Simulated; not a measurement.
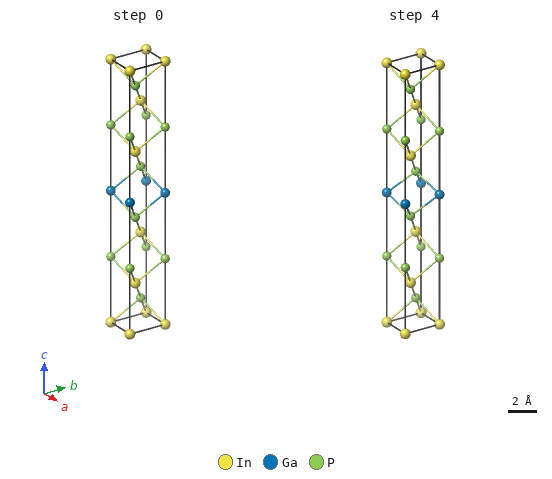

The structure of solid In5GaP6 (a generated structure, set up in P-3m1) (coarse preliminary run) before (left) and after (right) a relaxation, at one scale.

A ball-and-stick model of the cell of the calculation, seen slightly off an axis.

Method: DFT PBE, scalar-relativistic, plane waves, PAW. (plane-wave cutoff 420 eV; k-point mesh 6 × 6 × 1; occupations gaussian; smearing width 0.1 eV; no spin polarisation; cell and atoms relaxed; force threshold 0.04 eV/Å; at most 70 steps)

Summarise the run.

The largest moves relative to the cell, 0.20 Å, are those of P atoms. Largest moves by element: P 0.20 Å, In 0.14 Å. Ga stays in place. The drawn cell changes as follows: a = b 3.974 → 3.852 Å (−3.1 %), c 19.469 → 19.195 Å (−1.4 %); the volume changes by −7.4 %. Among the contacts that change: Ga–P 2.810 → 2.626 Å, In–P 2.810 → 2.758 Å, In–P 2.810 → 2.780 Å. Bond angles that change, for instance: In–P–Ga 180.0° → 175.3°, P–Ga–P 90.0° → 94.4°, Ga–P–Ga 90.0° → 94.4°. The space group stays P-3m1 (No. 164). After 3 accepted moves (4 points after the start) the energy has fallen by 37.6 meV per atom. Largest force component: 0.48 eV/Å at the start, 0.02 eV/Å at the end. Pressure: −4.35 GPa at the start and −0.01 GPa at the end. The SCF was repeated once at an unchanged geometry on a basis and grid sized afresh for the cell, which shifted the energy by 0.4 meV per atom at most.

Timing: the PBE cell relaxation behind this (12 atoms in its input) took 24 s (wall time) on one thread of Intel Xeon 6975P-C (Granite Rapids), with a peak memory of 0.57 GiB. Launch command: `dft run input.yaml --threads 1 --pin off --max-ram 2560MiB --backend cpu --events-out ev --progress --plain --runs-dir out`. The host was shared, and the program was a development build.
